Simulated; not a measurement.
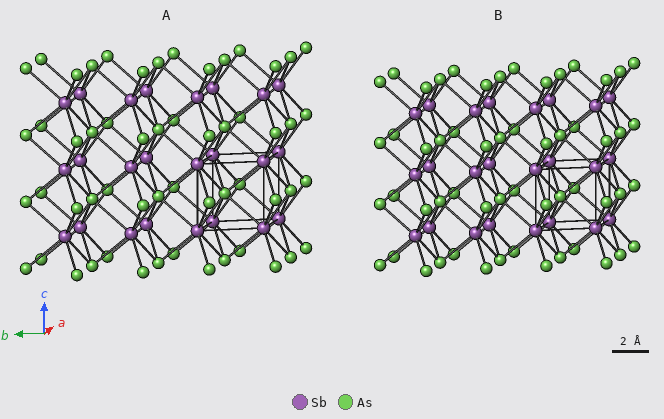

Two geometries of crystalline SbAs (a generated structure, set up in P-6m2), drawn at one scale. One is the start of a relaxation, the other its converged end. The picture is a ball-and-stick view of the cell of the calculation, repeated 1 × 3 × 2 with one cell outlined, seen from a free direction.

Computed with an electronic-structure code, DFT, PBE, PAW with the program's default frozen-core files, scalar-relativistic. Settings: plane-wave cutoff 420 eV; k-point mesh 13 × 13 × 12; occupations fermi dirac; smearing width 0.03 eV; no spin polarisation; cell and atoms relaxed; force threshold 0.005 eV/Å; at most 80 steps.

Question: Which of the two is the end point?

Answer: Structure A is the relaxed one. Case: cell and atoms relaxed from a first guess. Over 6 accepted moves (8 points after the start) the energy falls by 506 meV per atom. All forces vanish by symmetry, so only the cell relaxes. Pressure: 33.81 GPa at the start and 0.04 GPa at the end. The SCF was repeated twice at an unchanged geometry on a basis and grid sized afresh for the cell, which shifted the energy by 4.4 meV per atom at most. The atoms keep their places relative to the cell (all moves are under 0.005 Å). Cell: a = b 3.546 → 3.910 Å (+10.3 %), c 3.476 → 3.799 Å (+9.3 %). Volume +32.9 %. Near-neighbour distances that change, for instance: As–Sb 2.686 → 2.950 Å. The space group stays P-6m2 (No. 187).

The run behind this (2 atoms in its input) needed 2.6 min of wall time on one thread of Arm Neoverse N1. Command: `dft run input.yaml --threads 1 --pin off --max-ram 2048MiB --backend cpu --events-out ev --progress --plain --runs-dir out`. The host was shared with other jobs. The program was a development build.
